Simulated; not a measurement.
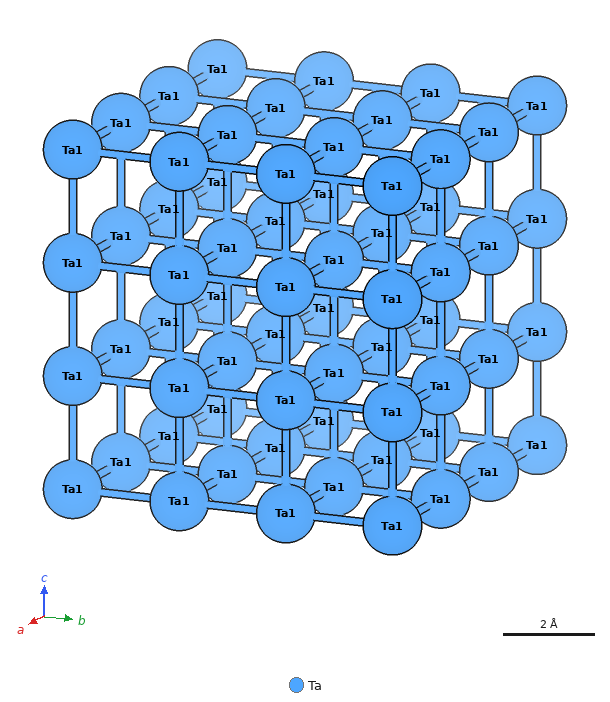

The input geometry of run 1 (ball-and-stick view of the cell of the calculation, repeated 3 × 3 × 3, seen slightly off an axis; atoms are numbered from 1 in the order of the input). Near neighbours in the crystal (not all of them lie inside the picture): Ta has 6 Ta at 2.57 Å.

## Two runs on Ta

System: Ta (1 atom in the cell).
Method of run 1: DFT, LDA (PW92), plane waves (420 eV) with PAW, scalar-relativistic, no spin polarisation.

Text and figures count atoms from 1; the logs count them from 0 in places.

**Input file, run 1**
```yaml
crystal:
  lattice:
    - [2.5718004957, 0.0, 0.0]
    - [0.0, 2.5718004957, 0.0]
    - [0.0, 0.0, 2.5718004957]
  atoms:
    - { symbol: Ta, position: [0.0, 0.0, 0.0] }
hamiltonian:
  xc: lda
  pseudopotentials:
    kind: paw
    paw:
      Ta: "pseudopotentials/Ta.paw"
basis:
  ecutwfc: 420
  fft_grid_basis: typed
kpoints:
  mp_grid: { grid: [13, 13, 13], shift: [0, 0, 0] }
magnetization:
  spin_polarized: false
scf:
  occupations: { method: fermi_dirac, width: 0.1 }
  lower_state_search: "off"
output:
  stress: true
  write_density: true
  write_potential: true
  elf: true
  volumetric_format: npy
```

Hardware: 2 threads of an x86-64 CPU, shared host.

**Output, shortened to warnings, some set-up lines, iterations and results (run 1)**
```
Warning: [file] the record states the generating functional pbe (its physics header spells it `PBE`), which answers neither for hamiltonian.xc's functional nor for the lda family's — results may be inconsistent (PPs are generated against a specific XC)
Basis set: ecut = 420 eV, 341 PW (Γ)
Symmetry: 48 space group operations
k-points: 84 of 2197
Initial density: superposition of atomic densities (neutral atoms: chi_scale 0, normalization atom), corrected by the library's trained network
[...]
SCF iter   1: F=—  HF=-9681.332506 eV  |F-HF|=—  |Δ(HF+E_count)|=         —  Δρ=1.21e-2  dr2=2.36e-2  ethr=1.77e-3  ⟨swp⟩=5.1  Hψ=5425  notcnv=0
SCF iter   2: F=—  HF=-9681.326511 eV  |F-HF|=—  |Δ(HF+E_count)|=   5.99e-3  Δρ=7.29e-3  dr2=9.25e-3  ethr=1.81e-4  ⟨swp⟩=1.0  Hψ=1596  notcnv=0
SCF iter   3: F=—  HF=-9681.322926 eV  |F-HF|=—  |Δ(HF+E_count)|=   3.58e-3  Δρ=5.20e-4  dr2=2.38e-5  ethr=7.11e-5  ⟨swp⟩=2.0  Hψ=1108  notcnv=0
SCF iter   4: F=—  HF=-9681.322916 eV  |F-HF|=—  |Δ(HF+E_count)|=   1.03e-5  Δρ=5.91e-5  dr2=4.01e-7  ethr=1.83e-7  ⟨swp⟩=2.5  Hψ=1370  notcnv=0
SCF iter   5: F=-9681.322916 eV  HF=-9681.322916 eV  |F-HF|=7.68e-10  |Δ(HF+E_count)|=   1.15e-7  Δρ=5.98e-6  dr2=2.42e-9  ethr=3.09e-9  ⟨swp⟩=2.0  Hψ=1147  notcnv=0
SCF iter   6: F=-9681.322916 eV  HF=-9681.322916 eV  |F-HF|=1.46e-11  |Δ(HF+E_count)|=  1.09e-10  Δρ=3.76e-7  dr2=1.66e-11  ethr=1.86e-11  ⟨swp⟩=5.4  Hψ=4798  notcnv=0
SCF 1 converged in 6 iterations: F = -9681.322916 eV  dr2 = 1.66e-11
SCF converged after 6 iterations
Free energy (F): -9681.322916 eV
Harris-Foulkes:  -9681.322916 eV  (|F-HF|=1.46e-11)
Internal energy: -9681.297823 eV  (E = F + TS)
E sigma→0 (E₀):  -9681.310369 eV
Entropy (-TS):   -0.025092 eV (-25.092 meV/atom)
Fermi energy:    19.621297 eV
--- Per-component energies (eV) ---
  E_band       = -92.808140
  E_kinetic    = 371.574780
  E_local      = -569.467739  (includes V_loc(G=0)·N_el)
  E_nonlocal   = 23.948045
  E_hartree    = 203.201480
  E_xc         = -218.226511
  E_vxc        = -205.831696  (∫ρ·V_xc dr)
  E_paw        = -8150.204998  (= ΣΔE_a)
  E_vpaw       = -119.434556  (= ΣTr[D̂ρ^β])
  E_aug_tail   = 0.000172  (compensation charges beyond the density's cutoff)
  E_ewald      = -1342.381954
  E_core_change = 0.258903  (= ΣΔE_core)
  E_smearing   = -0.025092  (= −TS)
  E_closure    = 0.000000  (closes the sum)
  Σ components = -9681.322916   (vs F -9681.322916, Δ=0.00e0)
--- Stress (GPa, compression-positive) ---
       26.763691       0.000000      -0.000000
        0.000000      26.763691       0.000000
        0.000000       0.000000      26.763691
  P = ⅓ Tr σ = 26.7637 GPa (267.637 kbar)
```

For run 2 the input was changed thus:
```diff
-    - [2.5718004957, 0.0, 0.0]
-    - [0.0, 2.5718004957, 0.0]
-    - [0.0, 0.0, 2.5718004957]
+    - [2.7534950715, 0.0, 0.0]
+    - [0.0, 2.7534950715, 0.0]
+    - [0.0, 0.0, 2.7534950715]
```

What does this change do to the results?

With the same functional and potentials, run 2 lies 114.5 meV per atom lower. The pressure goes from 26.76 to −11.00 GPa. The volume per atom goes from 17.01 to 20.88 Å³. The number of SCF iterations is the same. The plane waves at Γ go from 341 to 437.

**Output, shortened to warnings, some set-up lines, iterations and results (run 2)**
```
Warning: [file] the record states the generating functional pbe (its physics header spells it `PBE`), which answers neither for hamiltonian.xc's functional nor for the lda family's — results may be inconsistent (PPs are generated against a specific XC)
Basis set: ecut = 420 eV, 437 PW (Γ)
Symmetry: 48 space group operations
k-points: 84 of 2197
Initial density: superposition of atomic densities (neutral atoms: chi_scale 0, normalization atom), corrected by the library's trained network
[...]
SCF iter   1: F=—  HF=-9681.439222 eV  |F-HF|=—  |Δ(HF+E_count)|=         —  Δρ=4.82e-3  dr2=5.55e-3  ethr=1.77e-3  ⟨swp⟩=5.1  Hψ=5309  notcnv=0
SCF iter   2: F=—  HF=-9681.437944 eV  |F-HF|=—  |Δ(HF+E_count)|=   1.28e-3  Δρ=3.06e-3  dr2=2.27e-3  ethr=4.27e-5  ⟨swp⟩=1.2  Hψ=1623  notcnv=0
SCF iter   3: F=—  HF=-9681.437381 eV  |F-HF|=—  |Δ(HF+E_count)|=   5.63e-4  Δρ=3.60e-4  dr2=2.06e-5  ethr=1.74e-5  ⟨swp⟩=2.1  Hψ=1085  notcnv=0
SCF iter   4: F=—  HF=-9681.437370 eV  |F-HF|=—  |Δ(HF+E_count)|=   1.12e-5  Δρ=6.17e-5  dr2=2.07e-7  ethr=1.58e-7  ⟨swp⟩=2.2  Hψ=1238  notcnv=0
SCF iter   5: F=-9681.437370 eV  HF=-9681.437370 eV  |F-HF|=1.92e-8  |Δ(HF+E_count)|=   5.38e-8  Δρ=1.12e-5  dr2=2.41e-8  ethr=1.59e-9  ⟨swp⟩=2.4  Hψ=1393  notcnv=0
SCF iter   6: F=-9681.437370 eV  HF=-9681.437370 eV  |F-HF|=1.18e-10  |Δ(HF+E_count)|=   9.70e-9  Δρ=1.95e-6  dr2=3.02e-10  ethr=1.86e-10  ⟨swp⟩=5.5  Hψ=4735  notcnv=0
SCF 1 converged in 6 iterations: F = -9681.437370 eV  dr2 = 3.02e-10
SCF converged after 6 iterations
Free energy (F): -9681.437370 eV
Harris-Foulkes:  -9681.437370 eV  (|F-HF|=1.18e-10)
Internal energy: -9681.405048 eV  (E = F + TS)
E sigma→0 (E₀):  -9681.421209 eV
Entropy (-TS):   -0.032322 eV (-32.322 meV/atom)
Fermi energy:    15.396824 eV
--- Per-component energies (eV) ---
  E_band       = -147.652616
  E_kinetic    = 364.127955
  E_local      = -685.251525  (includes V_loc(G=0)·N_el)
  E_nonlocal   = 21.472077
  E_hartree    = 235.961823
  E_xc         = -215.440945
  E_vxc        = -202.287696  (∫ρ·V_xc dr)
  E_paw        = -8148.731149  (= ΣΔE_a)
  E_vpaw       = -117.637344  (= ΣTr[D̂ρ^β])
  E_aug_tail   = 0.000159  (compensation charges beyond the density's cutoff)
  E_ewald      = -1253.802344
  E_core_change = 0.258903  (= ΣΔE_core)
  E_smearing   = -0.032322  (= −TS)
  E_closure    = 0.000000  (closes the sum)
  Σ components = -9681.437370   (vs F -9681.437370, Δ=0.00e0)
--- Stress (GPa, compression-positive) ---
      -10.999629       0.000000       0.000000
        0.000000     -10.999629       0.000000
        0.000000       0.000000     -10.999629
  P = ⅓ Tr σ = -10.9996 GPa (-109.996 kbar)
```

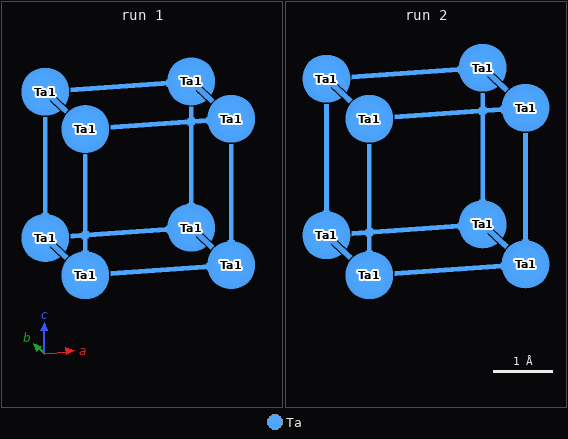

The two input geometries at one scale (ball-and-stick view of the cell of the calculation, seen slightly off an axis). The atoms keep their places relative to the cell (all moves are under 0.005 Å). The volume changes by +22.7 %, with a = b = c 2.572 → 2.753 Å (+7.1 %). Among the contacts that change: Ta1–Ta1 2.572 → 2.753 Å.

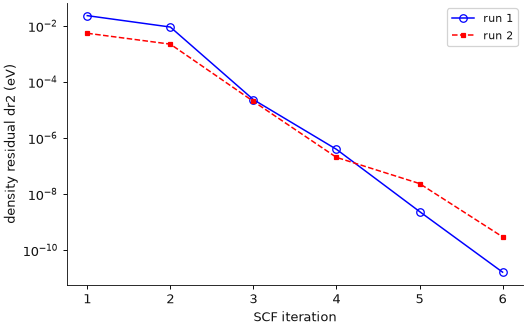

Convergence of the two runs: density residual dr2 against the SCF iteration. Run 1 takes 6 iterations in all, and run 2 takes 6.

**The two runs side by side**

```tsv
quantity	run 1	run 2
outcome	converged	converged
free energy per atom (eV)	−9681.3229	−9681.4374
energy per atom, smearing taken to zero (eV)	−9681.3104	−9681.4212
pressure (GPa)	26.76	−11.00
volume per atom (Å³)	17.01	20.88
SCF iterations	6	6
irreducible k-points	84	84
plane waves at Γ	341	437
wall time (shared host)	1.3 s	0.81 s
```

For both runs: Warnings: the PAW datasets were made with another functional. Spin–orbit coupling is left out, which matters for Ta. For run 1: The cell is under a pressure of 27 GPa at this level, so it is not at its volume of zero pressure. For run 2: The cell is under a tension of 11.0 GPa at this level, so it is not at its volume of zero pressure.
